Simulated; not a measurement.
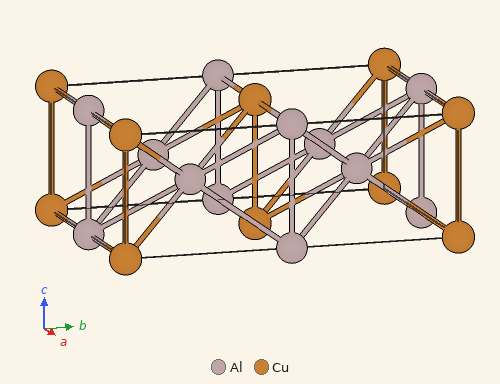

This ball-and-stick model is shown slightly off an axis. The edges of the conventional unit cell are marked. Cell: a = 5.49 Å, b = 7.79 Å, c = 2.83 Å, α = 90.00°, β = 90.00°, γ = 90.00°.

It derives from a structure type filled with these elements by a generator (whether the compound takes this form wasn't checked). Earlier steps of the study may have refined or changed the cell and positions. It was the input of a calculation with the program.

Q: State composition, symmetry and coordination.

A: The material is Al$_{3}$Cu. The structure has Cmmm (No. 65) symmetry and a base-centred orthorhombic lattice. The cell comprises 2 formula units: 6 Al, 2 Cu. Each Cu is bonded to ten Al and two Cu in a cuboctahedral arrangement (about 2.8 Å to Al, 2.8 Å to Cu). Al takes two kinds of site: 4f with eight Al and four Cu in a cuboctahedral arrangement (about 2.7 to 2.8 Å to Al, 2.8 Å to Cu); 2b with ten Al and two Cu in a cuboctahedral arrangement (about 2.8 Å to Al, 2.7 Å to Cu). The bonds build a three-dimensional framework.

Run with DFT PBEsol, scalar-relativistic, plane waves, PAW and these settings: wavefunction cutoff 420 eV, k-points about 0.14 Å⁻¹ apart, Gaussian smearing of 0.1 eV, no spin polarisation.

Q: What is the band gap, if any?

A: No gap: in this calculation bands cross the Fermi level.

Q: List the Bader charges.

A: Al +0.20 to +0.28 e; Cu -0.77 e.

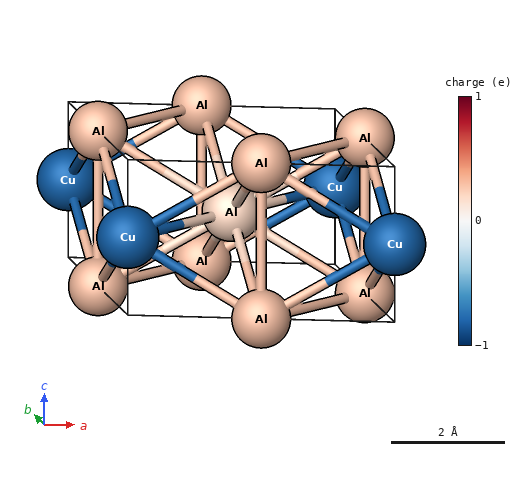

The atoms coloured by those charges. The run's cell of 4 atoms is drawn, so axes and origin can differ from the first picture.

Q: Is the structure in equilibrium?

A: No. All forces vanish to within 0.01 eV/Å. The pressure is -2.7 GPa, so the cell would contract.

The PBEsol single point behind this (4 atoms in its input) took 71 s of wall time on one thread of Arm Neoverse V2, with a peak memory of 0.67 GiB. Command: `dft run input.yaml --threads 1 --pin off --max-ram 3072MiB --backend cpu --events-out ev --progress --plain --runs-dir out`. The host was shared, and the program was a development build.
